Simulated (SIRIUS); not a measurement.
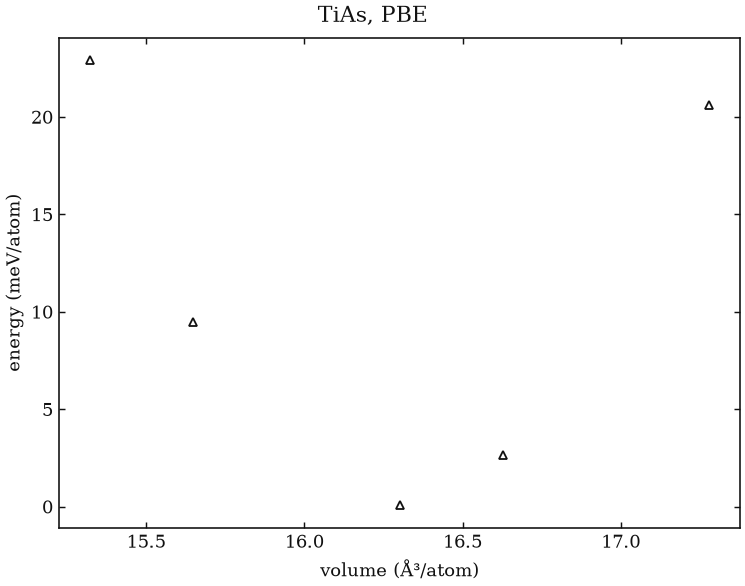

Plotted: energy against volume for TiAs, space group Pm-3m (No. 221) (cell built by us, not taken from a database).

Structure:
```cif
data_structure
_symmetry_space_group_name_H-M 'P 1'
_symmetry_Int_Tables_number 1
_cell_length_a 3.1946
_cell_length_b 3.1946
_cell_length_c 3.1946
_cell_angle_alpha 90.000
_cell_angle_beta 90.000
_cell_angle_gamma 90.000
_cell_volume 32.60
loop_
_atom_site_label
_atom_site_type_symbol
_atom_site_fract_x
_atom_site_fract_y
_atom_site_fract_z
_atom_site_occupancy
Ti1 Ti 0.50000 0.50000 0.50000 1
As1 As 0.00000 0.00000 0.00000 1
```

Calculation (SIRIUS 7.12.0): all-electron LAPW DFT, no spin polarisation; energies at scaled volumes of the given cell, shape and fractions fixed, counted from the fit's minimum, third-order Birch-Murnaghan fit. Level: PBE.

- k mesh: 8×8×8
- occupations: Fermi–Dirac
- smearing width: 0.05 eV
- potentials: all electron FP LAPW
- program settings: basis apw+lo standard, gk cutoff 3.67 1/bohr, pw cutoff 20 1/bohr

The points at volume 15.98 Å³/atom and 16.95 Å³/atom are left out of the plot. What values does the calculation give there?

| volume (Å³/atom) | energy (meV/atom) |
| --- | --- |
| 15.98 | 2.10 |
| 16.95 | 9.84 |

Cost: the PBE equation of state behind this (2 atoms in its input) took 6.4 min of wall time on one thread of Arm Neoverse V1. The host was shared with other jobs.
